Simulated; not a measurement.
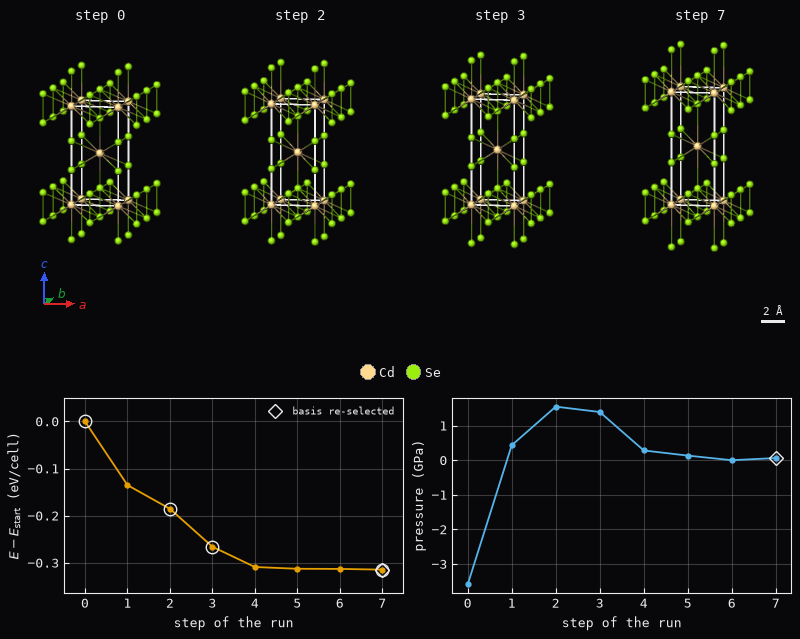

Frames of a relaxation of solid CdSe₂ (a generated structure, set up in I4/mmm) (coarse preliminary run), marked on the history of the run. A ball-and-stick model of the conventional cell (2 times the calculation's cell), seen slightly off an axis. Lengths and directions refer to the drawn axes.

The calculation used an electronic-structure code, DFT PBE, scalar-relativistic, plane waves, PAW.

The input:
```yaml
crystal:
  lattice:
    - [-2.09888967, 2.09888967, 4.3587519]
    - [2.09888967, -2.09888967, 4.3587519]
    - [2.09888967, 2.09888967, -4.3587519]
  atoms:
    - { symbol: Cd, position: [0.0, 0.0, 0.0] }
    - { symbol: Se, position: [0.6467982, 0.6467982, 0.0] }
    - { symbol: Se, position: [0.3532018, 0.3532018, 0.0] }
basis:
  ecutwfc: 420
kpoints:
  mp_grid: { grid: [6, 6, 6] }
hamiltonian:
  xc: pbe
scf:
  occupations: { method: gaussian, width: 0.1 }
  lower_state_search: "off"
output:
  forces: true
  stress: true
  eigenvalues: true
relax:
  adjacent_minimum: "off"
  f_tol: 0.04
  max_steps: 70
  cell: { stress_tol: 0.4 }
```

Launched with:
```bash
dft run input.yaml --threads 1 --pin off --max-ram 2560MiB --backend cpu --events-out ev --progress --plain --runs-dir out
```

> What happens along the run?

The largest moves relative to the cell, 0.21 Å, are those of Se2 and Se3. Se3 goes along +c. Cd stays in place. The drawn cell changes as follows: a = b 4.198 → 3.850 Å (−8.3 %), c 8.718 → 9.964 Å (+14.3 %); the volume changes by −3.8 %. Among the contacts that change: Cd1–Se2 3.079 → 3.732 Å, Cd1–Se2 (another image) 3.232 → 2.996 Å, Se2–Se3 2.559 → 2.501 Å. Among the angles between lasting bonds that change: Cd1–Se2–Cd1 133.4° → 130.7°. The space group stays I4/mmm (No. 139). After 6 accepted moves (7 points after the start) the energy has fallen by 0.314 eV per cell of the calculation. Largest force component: 0.24 eV/Å at the start, 0.0065 eV/Å at the end. The pressure goes from −3.59 to 0.07 GPa. The SCF was repeated once at an unchanged geometry on a basis and grid sized afresh for the cell, which shifted the energy by 1.5 meV per cell of the calculation at most. The run took 95 s on 1 thread of Intel(R) Xeon(R) Processor @ 2.50GHz (Skylake/Cascade Lake) (shared host), peak memory 0.44 GiB. Energy changes below include the shifts from bases selected anew. From step 0 to 2: Se atoms move most (0.04 Å), volume −11.9 %, energy −0.185 eV per cell of the calculation. From step 2 to 3: Se atoms move most (0.07 Å), volume +2.1 %, energy −80.4 meV per cell of the calculation. From step 3 to 7: Se atoms move most (0.10 Å), volume +6.9 %, energy −48.6 meV per cell of the calculation.

```
step  E − E(0), meV/atom  largest force component, eV/Å  pressure, GPa  volume, Å³/atom                      note
   0                0.00                         0.2405          -3.59           25.602                          
   1              -45.00                         0.0305           0.44           23.025                          
   2              -61.78                         0.1041           1.55           22.557                          
   3              -88.58                         0.0895           1.40           23.028                          
   4             -102.93                         0.0678           0.29           24.092                          
   5             -104.18                         0.0634           0.14           24.605                          
   6             -104.28                         0.0065           0.00           24.618                          
   7             -104.78                         0.0065           0.07           24.618  same geometry, new basis
```

Limits of the set-up: without a dispersion correction the spacing of layers or molecules that only dispersion holds together is unreliable.
